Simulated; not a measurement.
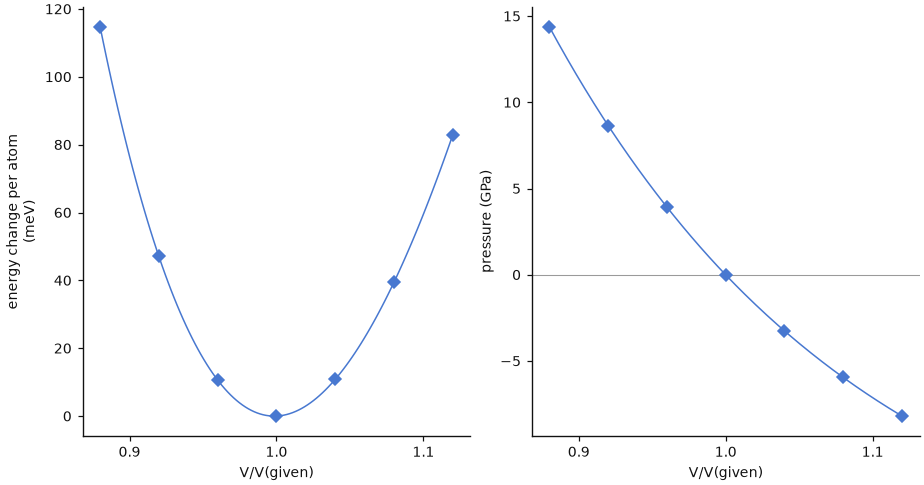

The picture above shows the energy change per atom and pressure against V/V(given) for Zr, space group P6/mmm (No. 191).

Structure:
```
Zr
1.0
     5.10719    0.00000    0.00000
    -2.55359    4.42295    0.00000
     0.00000    0.00000    3.17759
Zr
3
Direct
  0.00000 0.00000 0.00000
  0.33333 0.66667 0.50000
  0.66667 0.33333 0.50000
```

Method: plane-wave DFT, scalar-relativistic PAW made under PBE with cores redone for the functional, no dispersion; the given relaxed cell is scaled uniformly, energy at zero smearing counts from the unscaled cell, pressure at the given Fermi-Dirac smearing is positive in compression. Level: BLYP, no spin polarisation.

- wave cutoff: 420 eV
- smearing width: 0.1 eV
- k mesh: 10×10×13

V(given) is 23.93 Å³/atom.

Give the fitted equation-of-state parameters.

Answer. A third-order Birch–Murnaghan fit gives V0 = 23.89 Å³/atom, B0 = 89.9 GPa and B′ = 3.6.

Read off the course of the pressure.

Answer. It falls from 14.37 GPa at V/V(given) 0.88 to −8.20 GPa at 1.12, and changes sign near 1.00.

Cost: 7 timed runs behind this (BLYP equation of state; inputs of 3 atoms) needed 3.5 to 6.3 s of wall time each (median 4.1 s), on 2 threads (processor not recorded). The program was a development build.
